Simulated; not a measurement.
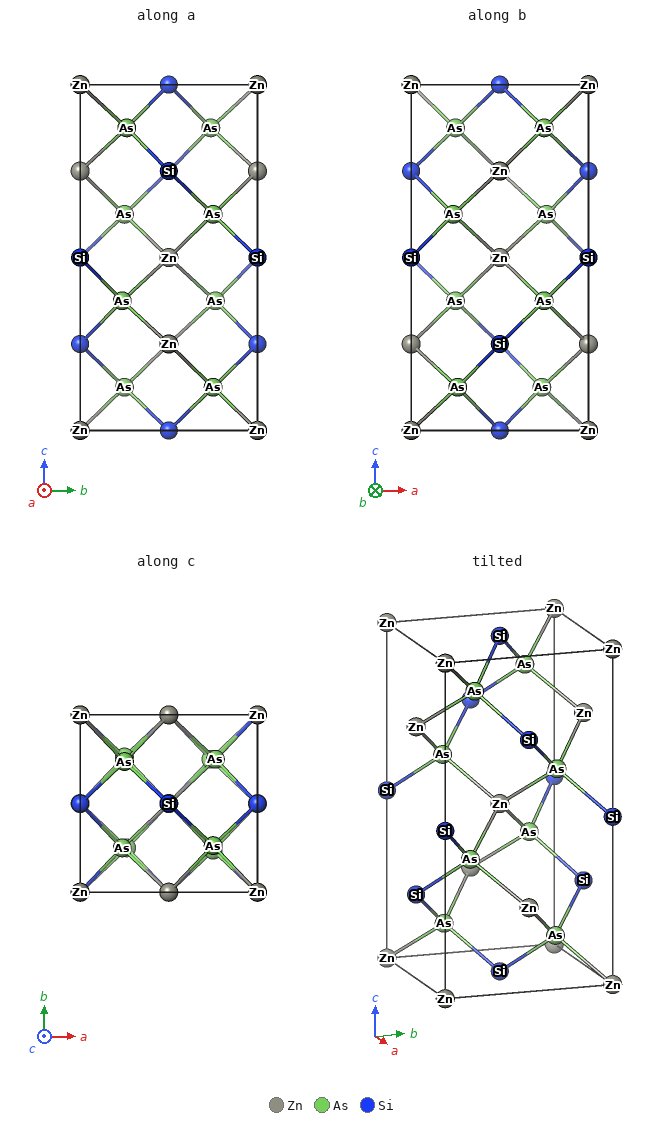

An orthographic ball-and-stick view of the structure, along the a axis, along the b axis, along the c axis and slightly off an axis. The lines enclose the conventional unit cell; boundary atoms appear with their images.

Lattice parameters: a = 5.6043 Å, b = 5.6043 Å, c = 10.9303 Å, α = 90.000°, β = 90.000°, γ = 90.000°.

**Express the structure as a CIF in P1 with every atom of the cell, with free fractional coordinates to two decimals.**

```cif
data_structure
_symmetry_space_group_name_H-M 'P 1'
_symmetry_Int_Tables_number 1
_cell_length_a 5.6043
_cell_length_b 5.6043
_cell_length_c 10.9303
_cell_angle_alpha 90.000
_cell_angle_beta 90.000
_cell_angle_gamma 90.000
_cell_volume 343.30
loop_
_atom_site_label
_atom_site_type_symbol
_atom_site_fract_x
_atom_site_fract_y
_atom_site_fract_z
_atom_site_occupancy
Zn1 Zn 0.00 0.00 0.00 1
As1 As 0.26 0.25 0.1250 1
Zn2 Zn 0.00 0.50 0.25 1
As2 As 0.25 0.76 0.3750 1
Si1 Si 0.50 0.50 0.00 1
As3 As 0.74 0.75 0.1250 1
Si2 Si 0.50 0.00 0.25 1
As4 As 0.75 0.24 0.3750 1
Zn3 Zn 0.50 0.50 0.50 1
As5 As 0.76 0.75 0.6250 1
Zn4 Zn 0.50 0.00 0.75 1
As6 As 0.75 0.26 0.8750 1
Si3 Si 0.00 0.00 0.50 1
As7 As 0.24 0.25 0.6250 1
Si4 Si 0.00 0.50 0.75 1
As8 As 0.25 0.74 0.8750 1
```

The structure was taken from a structure type filled with these elements by a generator (whether the compound takes this form wasn't checked). Earlier steps of the study may have refined or changed the cell and positions. A calculation with the program used it as input.
